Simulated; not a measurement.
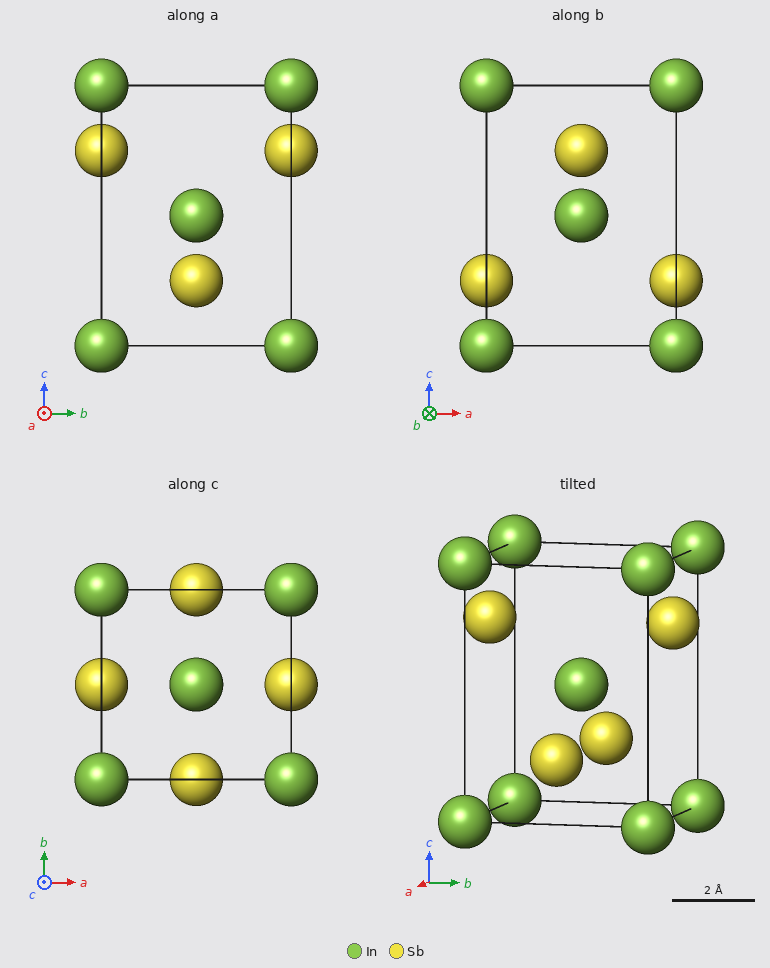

The figure gives a spheres-only picture of the atoms, viewed along the a axis, along the b axis, along the c axis and slightly off an axis. The conventional unit cell is outlined; an atom on or near a face, edge or corner is repeated at each equivalent position.

Lattice parameters: a = 4.6379 Å, b = 4.6379 Å, c = 6.3623 Å, α = 90.000°, β = 90.000°, γ = 90.000°.

Give the structure in the form of a CIF with its space group and independent sites.

```cif
data_structure
_symmetry_space_group_name_H-M 'I -4 m 2'
_symmetry_Int_Tables_number 119
_cell_length_a 4.6379
_cell_length_b 4.6379
_cell_length_c 6.3623
_cell_angle_alpha 90.000
_cell_angle_beta 90.000
_cell_angle_gamma 90.000
_cell_volume 136.85
loop_
_atom_site_label
_atom_site_type_symbol
_atom_site_symmetry_multiplicity
_atom_site_Wyckoff_symbol
_atom_site_fract_x
_atom_site_fract_y
_atom_site_fract_z
_atom_site_occupancy
In1 In 2 a 0.0000 0.0000 0.0000 1
Sb1 Sb 2 c 0.5000 0.0000 0.7500 1
```

Its origin is a structure type filled with these elements by a generator (whether the compound takes this form wasn't checked). The cell was then strained or its atoms displaced on purpose. It went into a calculation with the program.

Cost: the HSE06 single point behind this (2 atoms in its input) needed 14 s of wall time on one NVIDIA H100 GPU, with 2 threads of AMD EPYC 7R13 (Zen 3). The host was shared, and the program was a development build.
